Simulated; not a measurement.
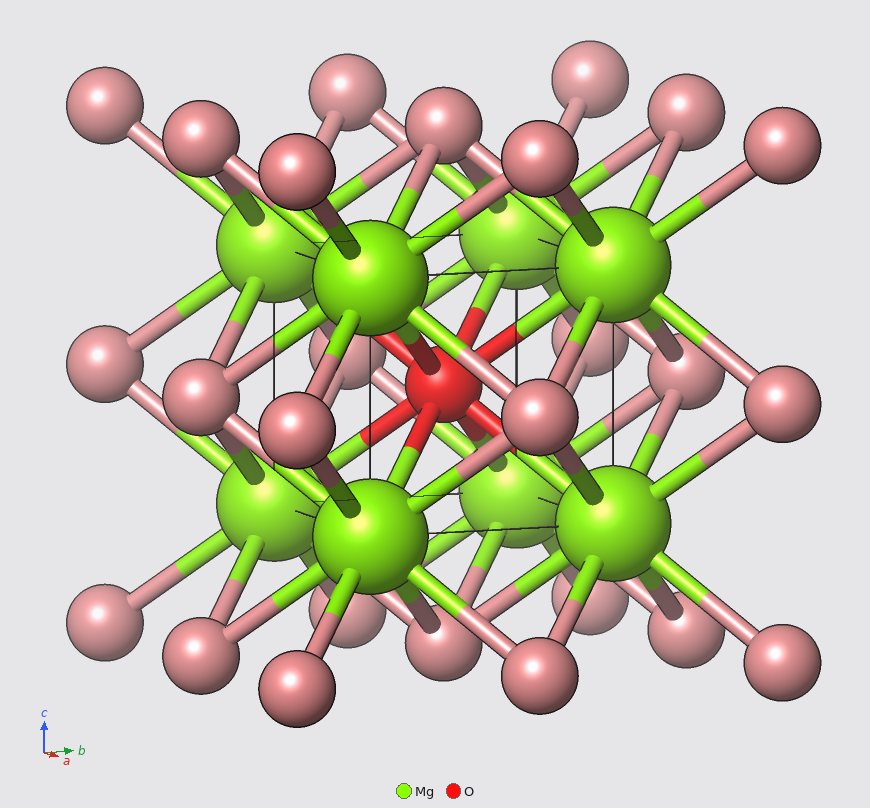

The image is a ball-and-stick drawing of a crystal, viewed slightly off an axis. The conventional unit cell is outlined; an atom on or near a face, edge or corner is repeated at each equivalent position. The first bonded neighbours in the surrounding cells are also shown, in fainter colours.

MgO, caesium chloride (CsCl, B2) type, space group Pm-3m (No. 221), a = 2.623 Å, b = 2.623 Å, c = 2.623 Å, α = 90.00°, β = 90.00°, γ = 90.00°. Provenance: a structure type filled with these elements by a generator (whether the compound takes this form wasn't checked). Earlier steps of the study may have refined or changed the cell and positions. A calculation with the program used it as input.

This one geometry was computed with an electronic-structure code (DFT, plane waves, PAW) at six levels of theory: HSE06, LC-wPBE, dielectric-dependent PBE0 (fraction 1/eps_inf of PBE), LDA, PBE and Hartree-Fock. It was relaxed beforehand with r2SCAN.

Question: Which level gives the highest pressure at this volume, and what does that say about its equilibrium volume?

Answer: Highest: PBE (6.2 GPa), which points to the largest equilibrium volume. Lowest, with the smallest volume: LDA (-4.4 GPa) and Hartree-Fock (-4.4 GPa). Levels within 0.5 GPa of each other can't be told apart.

Question: How does the band gap change with the level of theory?

Answer: LDA: a gap of 2.57 eV, indirect; PBE: a gap of 2.64 eV, indirect; HSE06: a gap of 4.20 eV, indirect; dielectric-dependent PBE0 (fraction 1/eps_inf of PBE): a gap of 5.12 eV, indirect; LC-wPBE: a gap of 9.80 eV, indirect; Hartree-Fock: a gap of 12.94 eV, indirect.

Question: Collect the results in a table.

Answer:
| level | cutoff (eV) | k-mesh of the run's cell | gap (eV) | pressure (GPa) |
| --- | --- | --- | --- | --- |
| HSE06 | 420 | 6×6×6 | 4.20 | -0.8 |
| LC-wPBE | 420 | 6×6×6 | 9.80 | -1.4 |
| dielectric-dependent PBE0 (fraction 1/eps_inf of PBE) | 420 | 6×6×6 | 5.12 | -1.1 |
| LDA | 420 | 10×10×10 | 2.57 | -4.4 |
| PBE | 420 | 10×10×10 | 2.64 | 6.2 |
| Hartree-Fock | 420 | 6×6×6 | 12.94 | -4.4 |

Gaps are taken on the k-mesh, the band path or extra points of each run.

Timing: 6 timed runs behind this (inputs of 2 atoms) took 0.96 to 16 s of wall time each (median 9.3 s), on 4 threads of Arm Neoverse N1. Among them: LDA single point, 0.96 s; PBE band structure, 1.1 s; LC-wPBE single point, 7.3 s; HSE06 single point, 11 s. Launch command: `dft run input.yaml --threads 4 --pin off --max-ram 7372MiB --backend cpu --events-out ev --progress --plain --runs-dir out`. The times give a sense of scale, and aren't a controlled comparison. The hosts were shared, so the times are rough. The program was a development build.
